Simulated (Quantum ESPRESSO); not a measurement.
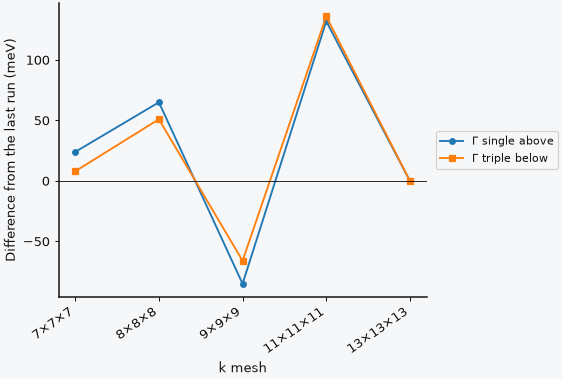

Levels of CsCl-type HfN, space group Pm-3m, 2 atoms in the cell (cubic a = 2.825 Å), a metal, as the k mesh is raised at fixed smearing. Each is counted from the Fermi level of its run and named by k point, degeneracy (spin aside) and its side in the last run. Method: PBE, SSSP 1.3 efficiency PBE, no spin polarisation, no spin-orbit coupling, 816 eV cutoff, Methfessel-Paxton smearing of 0.05 eV (Quantum ESPRESSO).

### How do these levels converge with the mesh?

They move together: their mean lies up to 134 meV from that of the last run, and each level follows the mean within 9 meV. So it is mostly the Fermi level that moves: it is fixed by counting states on the mesh. The last step, from 11×11×11 to 13×13×13, still moves them by up to 136 meV.

| k mesh | Γ single above (eV) | Γ triple below (eV) |
| --- | --- | --- |
| 7×7×7 | 3.351 | −1.050 |
| 8×8×8 | 3.392 | −1.007 |
| 9×9×9 | 3.242 | −1.124 |
| 11×11×11 | 3.459 | −0.922 |
| 13×13×13 | 3.327 | −1.058 |

Spin-orbit coupling is left out, which matters for Hf. The usual form of HfN is rocksalt.

Time and hardware: 5 timed runs behind this (PBE single point; inputs of 2 atoms) needed 6.2 to 22 s of wall time each (median 9.8 s), on one thread of Arm Neoverse V2. Launch command: `OMP_NUM_THREADS=1 pw.x -in pw.in > pw.out`. The hosts were shared with other jobs, which can slow a run. The version of Quantum ESPRESSO was 7.5.
